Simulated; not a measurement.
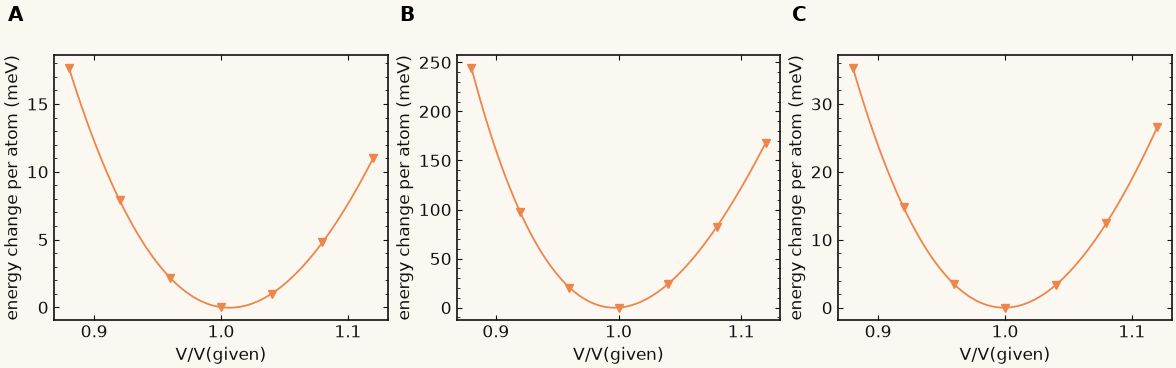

Each panel shows the energy change per atom against V/V(given) for one of these solids: Ir, Pm-3m (No. 221), 16.6 Å³/atom; Sr, P6_3/mmc (No. 194), 57.0 Å³/atom; Yb, Fd-3m (No. 227), 79.8 Å³/atom.

Calculation: plane-wave DFT, scalar-relativistic PAW made under PBE with cores redone for the functional, no dispersion; the given relaxed cell is scaled uniformly, energy at zero smearing counts from the unscaled cell, pressure at the given Fermi-Dirac smearing is positive in compression. Level: r2SCAN, no spin polarisation.

Question: Which panel belongs to which solid?

Answer: A is Yb (energy change per atom from 0.00 meV to 17.68 meV, V0 80.29 Å³/atom, B0 3.91 GPa); B is Ir (energy change per atom from 0 meV to 245 meV, V0 16.6 Å³/atom, B0 268 GPa); C is Sr (energy change per atom from 0.00 meV to 35.36 meV, V0 56.97 Å³/atom, B0 11.9 GPa).

Time and hardware: 21 timed runs behind this (r2SCAN equation of state) took 5.2 to 57 s of wall time each (median 33 s), on one thread of Intel Xeon Platinum 8259CL (Skylake/Cascade Lake). The hosts were shared, so the times are rough. The program was a development build.
